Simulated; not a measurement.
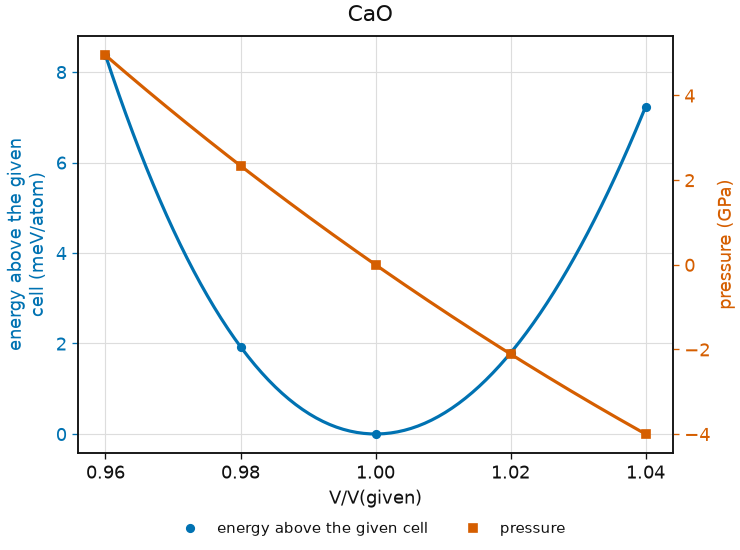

Method: plane-wave density functional theory, PAW datasets, Gaussian smearing 0.05 eV: equation of state, the given zero-pressure cell scaled in volume with shape and atoms relaxed (as far as symmetry leaves them free). Level: rPW86-PBE with rVV10, no spin polarisation. The state reached is without moments.

- exact exchange fraction: 0
- fraction rule: fixed
- exchange screening: 0 1/Å
- wave cutoff: 420 eV
- k mesh: 8×8×8

Cell as given: a = 3.413 Å, b = 3.413 Å, c = 3.413 Å, α = 60.00°, β = 60.00°, γ = 60.00°; 2 atoms.

Caption: Energy above the given cell and pressure against V/V(given) for CaO, space group Fm-3m (No. 225) (cell built by us, not taken from a database).

V(given) is 14.05 Å³/atom.

The energy above the given cell is 8.37 meV/atom at V/V(given) 0.96 and 7.23 meV/atom at 1.04; the lowest computed point is at V/V(given) 1.00 (0.00 meV/atom), and no other minimum shows among the points. The pressure falls from 4.95 GPa at V/V(given) 0.96 to −4.00 GPa at 1.04, and changes sign near 1.00. The bulk modulus is 111 GPa. The bulk modulus pressure slope is 4.49. The gap on the k mesh is 3.59 eV.

Time and hardware: 5 of the runs behind this (inputs of 2 atoms) took 0.43 to 0.45 s of wall time each (median 0.44 s), on 4 threads of Arm Neoverse V2. Launch command: `dft run input.yaml --threads 4 --pin off --max-ram 8192MiB --backend cpu --events-out ev --progress --plain --runs-dir out`. The hosts were shared, and the program was a development build.
